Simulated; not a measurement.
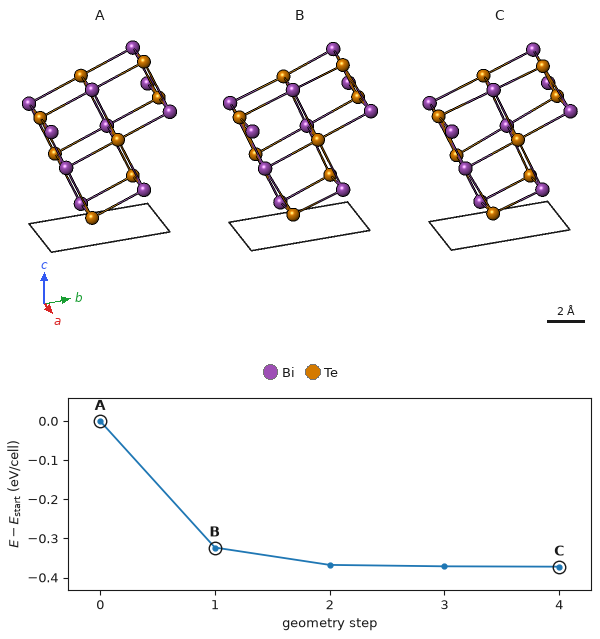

Frames of a relaxation of a slab of composition BiTe (cut from the Fm-3m phase), marked on the history of the run. A ball-and-stick model of the cell of the calculation, outlined in the plane, without the vacuum, seen slightly off an axis.

The slab is the (2 1 0) face of BiTe.

Computed with an electronic-structure code, DFT PBE, scalar-relativistic, plane waves, PAW.

Input file:
```yaml
crystal:
  lattice:
    - [6.5023883291, 0.0, 0.0]
    - [-3.2511941646, 7.26989116, 0.0]
    - [0.0, 0.0, 23.723869392]
  atoms:
    - { symbol: Bi, position: [0.2, 0.4, 0.3161372994] }
    - { symbol: Te, position: [0.7, 0.4, 0.3161372994] }
    - { symbol: Bi, position: [0.9, 0.8, 0.3774248662] }
    - { symbol: Te, position: [0.4, 0.8, 0.3774248662] }
    - { symbol: Bi, position: [0.6, 0.2, 0.4387124331] }
    - { symbol: Te, position: [0.1, 0.2, 0.4387124331] }
    - { symbol: Bi, position: [0.3, 0.6, 0.5] }
    - { symbol: Te, position: [0.8, 0.6, 0.5] }
    - { symbol: Bi, position: [0.0, 0.0, 0.5612875669] }
    - { symbol: Te, position: [0.5, 0.0, 0.5612875669] }
    - { symbol: Bi, position: [0.7, 0.4, 0.6225751338] }
    - { symbol: Te, position: [0.2, 0.4, 0.6225751338] }
    - { symbol: Bi, position: [0.4, 0.8, 0.6838627006] }
    - { symbol: Te, position: [0.9, 0.8, 0.6838627006] }
basis:
  ecutwfc: 420
kpoints:
  mp_grid: { grid: [6, 5, 1] }
hamiltonian:
  xc: pbe
scf:
  occupations: { method: gaussian, width: 0.1 }
output:
  forces: true
  eigenvalues: true
  write_density: true
  write_potential: true
  elf: true
  volumetric_format: npy
relax:
  adjacent_minimum: "off"
  f_tol: 0.02
  max_steps: 60
efield:
  axis: 3
  dipole_correction: true
  ramp_width: 0.04
```

Launched with:
```bash
dft run input.yaml --threads 8 --pin off --max-ram 15360MiB --backend cpu --events-out ev --progress --plain --runs-dir out
```

**What happens along the run?**

The largest moves, 0.25 Å, are those of Te2 and Te14. Te2 goes at 14° to the normal (+c side). Largest moves by element: Te 0.25 Å, Bi 0.12 Å. The cell stays as it was. Some distances before and after: Bi1–Te6 3.251 → 3.011 Å, Bi11–Te14 3.251 → 3.021 Å, Bi9–Te14 3.251 → 3.054 Å, Bi1–Te4 3.251 → 3.094 Å. Bond angles that change, for instance: Bi9–Te14–Bi11 90.0° → 96.5°, Te2–Bi1–Te2 180.0° → 174.7°, Te2–Bi5–Te4 90.0° → 95.2°. Over 4 geometry steps the energy falls by 0.372 eV per cell of the calculation. Largest force component: 0.55 eV/Å at the start, 0.0082 eV/Å at the end. From step 0 to 1: Te atoms move most (0.19 Å), energy −0.323 eV per cell of the calculation. From step 1 to 4: Te atoms move most (0.08 Å), energy −48.9 meV per cell of the calculation.

| step | E − E(0), meV/atom | largest force component, eV/Å |
| --- | --- | --- |
| 0 | 0.00 | 0.5487 |
| 1 | -23.09 | 0.1749 |
| 2 | -26.26 | 0.0668 |
| 3 | -26.52 | 0.0212 |
| 4 | -26.59 | 0.0082 |

Limits of the set-up: the cell has an odd number of electrons but was run without spin polarisation.

A run of the PBE relaxation behind this (14 atoms in its input) took 3.4 min of wall time on 8 threads of Arm Neoverse V2, with a peak memory of 5.7 GiB. The host was shared, so the time is rough. The program was a development build.
